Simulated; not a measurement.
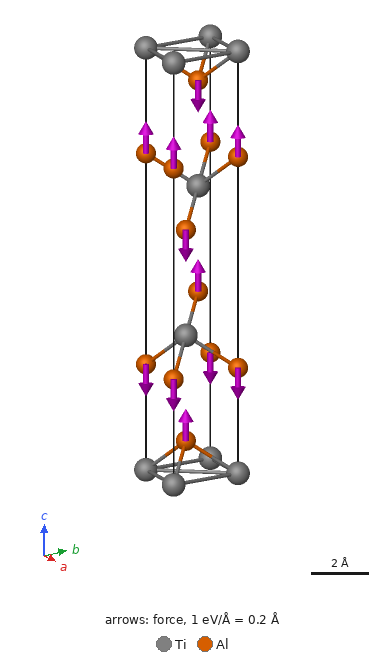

Starting geometry of a crystal of TiAl2 (built on the cadmium chloride_166 type) (coarse preliminary run) with the computed forces as purple arrows. A ball-and-stick model of the conventional cell (3 times the calculation's cell), seen slightly off an axis. Lengths and directions refer to the drawn axes.

Case: cadmium chloride type (R-3m, No. 166).

Method: DFT PBE, scalar-relativistic, plane waves, PAW. Set-up: plane-wave cutoff 420 eV; k-point mesh 6 × 6 × 6; occupations gaussian; smearing width 0.1 eV; no spin polarisation; cell and atoms relaxed; force threshold 0.04 eV/Å; at most 70 steps.

### Is this structure relaxed? If not, where do the atoms go?

It isn't relaxed: the largest force vector, on Al atoms, is 5.73 eV/Å. The atoms end up moving mostly along the starting forces (cosine between the two patterns 1.00). The largest moves relative to the cell, 0.56 Å, are those of Al atoms. Ti stays in place. Cell: a = b 3.322 → 2.895 Å (−12.9 %), c 15.048 → 20.458 Å (+35.9 %). Volume +3.2 %. Among the contacts that change: Al–Ti 2.291 → 2.818 Å, Al–Al 3.322 → 2.895 Å, Ti–Ti 3.322 → 2.895 Å, Al–Al 3.157 → 2.828 Å. Bond angles that change, for instance: Ti–Al–Ti 92.9° → 61.8°. The space group stays R-3m (No. 166). The energy falls by 4.443 eV per cell of the calculation in 11 accepted moves (14 points after the start). Largest force component: 5.7 eV/Å at the start, 0.013 eV/Å at the end. The pressure goes from 33.82 to 0.19 GPa. The line search rejected the trial step at point 8 of the run, counted from 0. At 2 points the geometry stayed and the basis and grid were re-selected for the new cell (energy shift of 0.124 eV per cell of the calculation at most each time).

Time and hardware: the PBE cell relaxation behind this (3 atoms in its input) needed 12 s of wall time on one thread of Intel Xeon 6975P-C (Granite Rapids), with a peak memory of 0.39 GiB. The command was `dft run input.yaml --threads 1 --pin off --max-ram 2560MiB --backend cpu --events-out ev --progress --plain --runs-dir out`. The host was shared, so the time is rough. The program was a development build.
